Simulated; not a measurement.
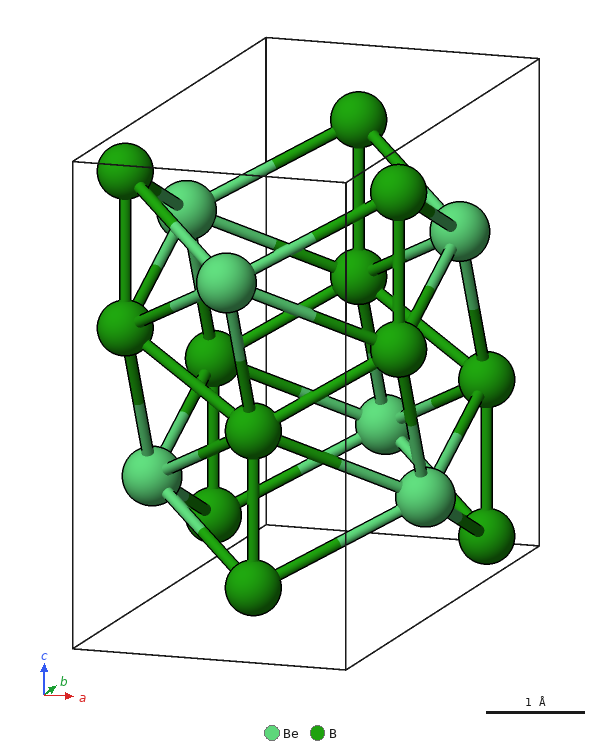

We look at a ball-and-stick model of the crystal slightly off an axis. Atoms at the boundary of the conventional unit cell (the box) are drawn once for each face, edge or corner they touch. Cell: a = 2.97 Å, b = 6.05 Å, c = 5.13 Å, α = 90.00°, β = 90.00°, γ = 90.00°.

The structure was taken from a random cell made by a generator, so it need not be a real form of the compound. Earlier steps of the study, as a rule a relaxation of our own, may have changed the cell and positions, so they can lie some per cent off the listed ones. It was run through an electronic-structure code as a DFT input.

What can be read from this drawing?

Chemical formula BeB2. The symmetry is that of Cmcm (No. 63), on a base-centred orthorhombic lattice. One cell contains 4 Be, 8 B, 12 atoms in all. Each Be atom has eight B at about 1.9 to 2.1 Å around it. The neighbours of B are four Be and three B (about 1.9 to 2.1 Å to Be, 1.7 to 1.8 Å to B). The bonds build a three-dimensional framework.

Setup: unnamed code, DFT PBE, scalar-relativistic, plane waves, PAW; a kinetic-energy cutoff of 420 eV, k-points about 0.17 Å⁻¹ apart, Gaussian smearing of 0.1 eV, no spin polarisation.

Classify it as metallic or gapped, with the value.

No gap: in this calculation bands cross the Fermi level.

How are the electrons shared out in a Bader analysis?

Be +1.59 e; B -0.80 e.

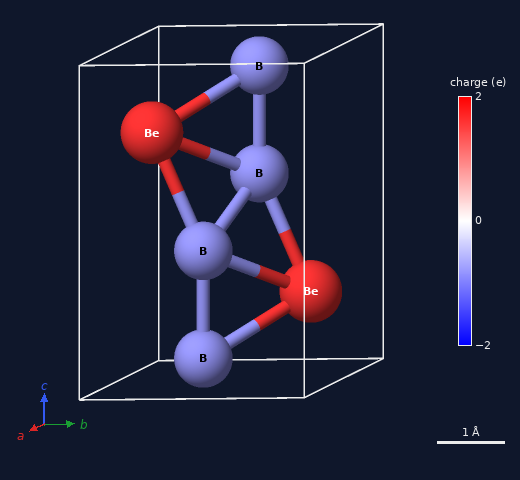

The atoms coloured by those charges. The run's cell of 6 atoms is drawn in a reduced setting, so axes and origin can differ from the first picture.

Are forces and stress small enough to call this relaxed?

Yes. All forces vanish to within 0.01 eV/Å. The pressure is 0.0 GPa, close to zero.

The PBE single point behind this (6 atoms in its input) took 62 s on one thread of AMD EPYC 9R45 (Zen 5), with a peak memory of 0.62 GiB. Command: `dft run input.yaml --threads 1 --pin off --max-ram 2560MiB --backend cpu --events-out ev --progress --plain --runs-dir out`. The host was shared, and the program was a development build.
